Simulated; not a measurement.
System: Se (space group Fd-3m).

Calculation: plane-wave DFT, scalar-relativistic PAW made under PBE with cores redone for the functional, no dispersion; the given relaxed cell is scaled uniformly, energy at zero smearing counts from the unscaled cell, pressure at the given Fermi-Dirac smearing is positive in compression. All runs: no spin polarisation.

```
       setting     value
smearing width    0.1 eV
        k mesh  10×10×10
```

Settings that differ: r2SCAN: wave cutoff 500 eV; PBE: wave cutoff 420 eV; V(given) differs: r2SCAN 31.11 Å³/atom, PBE 31.77 Å³/atom.

Predict the pressure against V/V(given), with one curve for each functional. The cases: r2SCAN; PBE.

The fitted equilibrium volumes, smallest first, are r2SCAN 31.07, PBE 31.73 Å³/atom. The fitted bulk moduli, smallest first, are PBE 38.7, r2SCAN 42.1 GPa. For r2SCAN, the pressure falls from 6.92 GPa at V/V(given) 0.88 to −3.78 GPa at 1.12, and changes sign near 1.00. For PBE, the pressure falls from 6.40 GPa at V/V(given) 0.88 to −3.47 GPa at 1.12, and changes sign near 1.00.

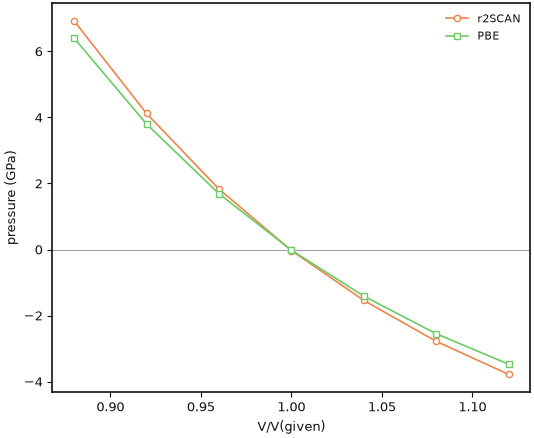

Wall-clock times with 2 atoms in the input: PBE equation of state (7 runs), 3.6 to 5.3 s each; r2SCAN equation of state (7 runs), 7.8 to 14 s each. They ran on one thread of Intel Xeon Platinum 8259CL (Skylake/Cascade Lake). The times give a sense of scale, and aren't a controlled comparison. The hosts were shared with other jobs. The program was a development build.
